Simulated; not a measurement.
System: NaInO2, space group R-3m, 4 atoms in the primitive cell, relaxed with r2SCAN; a = 3.241 Å, c = 16.316 Å (hexagonal axes). Starting point: PBE, built-in PAW set, no spin polarisation, no spin-orbit coupling, 4×4×4 k mesh, 420 eV cutoff, fixed occupations. Many-body step: G0W0 with empty bands 80, screening cutoff 80 eV and frequency treatment contour deformation.

In PBE the smallest gap over these k points is 2.12 eV, with direct gaps of 2.20 eV at Γ, 3.64 eV at Z and 6.14 eV at F.

> What does G0W0 give?

Over the k points that were corrected, the smallest gap goes from 2.12 eV in PBE (Z to Γ) to 3.34 eV in G0W0 (Z to Γ), a change of +1.22 eV (+57 %). Counted from the valence top, the lowest empty level moves by +1.22 eV at Γ, +1.55 eV at Z and +1.68 eV at F; over the 13 points that were corrected the shifts run from +1.22 to +2.02 eV: a spread of 0.80 eV on a mean of 1.73 eV, so one scissor shift doesn't describe this level. Only two empty levels a point were corrected, so a higher one could drop under them. At F two empty levels change order: the one that is lowest in PBE moves by +1.84 eV. The top filled level also moves against the valence top, by −0.11 eV at (0.25, −0.50, −0.25). The quasiparticle weight (renormalisation factor) lies between 0.74 and 0.82 for the top filled and first empty levels.

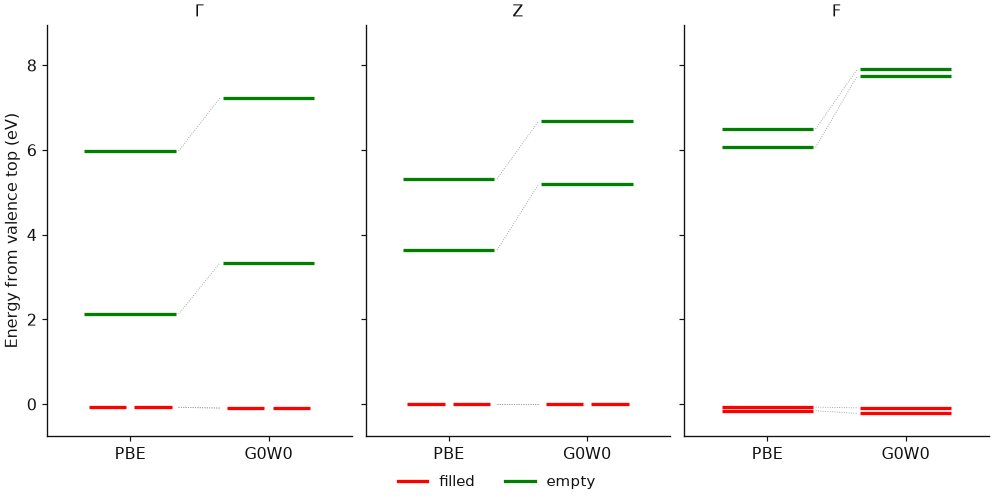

Levels at Γ, Z and F in PBE and in G0W0, each set counted from its own valence top. In reduced coordinates of the cell that was run, Z is (0.5, 0.5, 0.5) and F is (0.5, 0.5, 0).

| k point | PBE direct gap (eV) | G0W0 direct gap (eV) |
| --- | --- | --- |
| Γ | 2.20 | 3.43 |
| Z | 3.64 | 5.19 |
| F | 6.14 | 7.83 |

The k mesh is coarse (spacing up to 0.57 Å⁻¹), so the values aren't converged. The filled d shell of In makes such GW gaps lie low. The cell was built by a generator and needn't be a form met in nature. Bands, cutoffs and mesh are finite, so these values aren't at the basis limit.

The run behind this (4 atoms in its input) took 27 s on 2 threads of Arm Neoverse V2, with a peak memory of 0.35 GiB. The command was `dft run input.yaml --threads 2 --pin off --max-ram 3686MiB --backend cpu --events-out ev --progress --plain --runs-dir out`. The host was shared, so the time is rough. The program was a development build.
